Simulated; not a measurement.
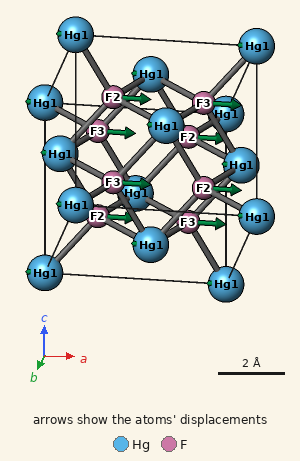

The lowest optical mode of a crystal of HgF$_{2}$ (a generated structure), space group Fm-3m (No. 225), at the zone centre. Displacements are drawn as green arrows; their common scale and sign are arbitrary. Style: ball-and-stick. Shown: the conventional cell (4 times the calculation's cell), from a free direction. Lengths and directions refer to the drawn axes.

Theory: DFT PBE, scalar-relativistic, plane waves, PAW.

Input file:
```yaml
crystal:
  lattice:
    - [0.0, 2.8221457654, 2.8221457654]
    - [2.8221457654, 0.0, 2.8221457654]
    - [2.8221457654, 2.8221457654, 0.0]
  atoms:
    - { symbol: Hg, position: [0.0, 0.0, 0.0] }
    - { symbol: F, position: [0.75, 0.75, 0.75] }
    - { symbol: F, position: [0.25, 0.25, 0.25] }
basis:
  ecutwfc: 420
kpoints:
  mp_grid: { grid: [8, 8, 8] }
hamiltonian:
  xc: pbe
scf:
  occupations: { method: fixed }
output:
  eigenvalues: true
phonons:
  method: dfpt
  dielectric: true
  rigid_motions: translations
  eigenvectors: true
  qmesh: [2, 2, 2]
  temperatures: { t_max: 1000, t_step: 100 }
  qpath:
    path:
      - [[0.0, 0.0, 0.0], [0.5, 0.0, 0.5], [0.625, 0.25, 0.625]]
      - [[0.375, 0.375, 0.75], [0.0, 0.0, 0.0], [0.5, 0.5, 0.5], [0.5, 0.25, 0.75], [0.5, 0.0, 0.5]]
    npoints: 8
```

Launched with:
```bash
dft run input.yaml --threads 1 --pin off --max-ram 2048MiB --backend cpu --events-out ev --progress --plain --runs-dir out
```

Frequencies are those without the non-analytic (LO–TO) term.

> Is the structure stable against all modes at this point?

Yes: this softest mode has a real frequency, and so have all others here. That speaks for this wave vector alone: the rest of the zone isn't judged here. This is the T₁u mode (triply degenerate; one member of the set is drawn) at 164 cm⁻¹, the lowest optical level, infrared-active by symmetry. The F sublattice moves against the Hg sublattice, along a; the kinetic energy is shared as F 84 %, Hg 16 %. Its infrared intensity is 16 (D/Å)²/amu for the set. The value is the transverse one; the longitudinal partner lies at 306 cm⁻¹.

Timing: the PBE phonon run behind this took 2.7 min (wall time) on one thread of Arm Neoverse V2, with a peak memory of 0.7 GiB. The host was shared, so the time is rough. The program was a development build.
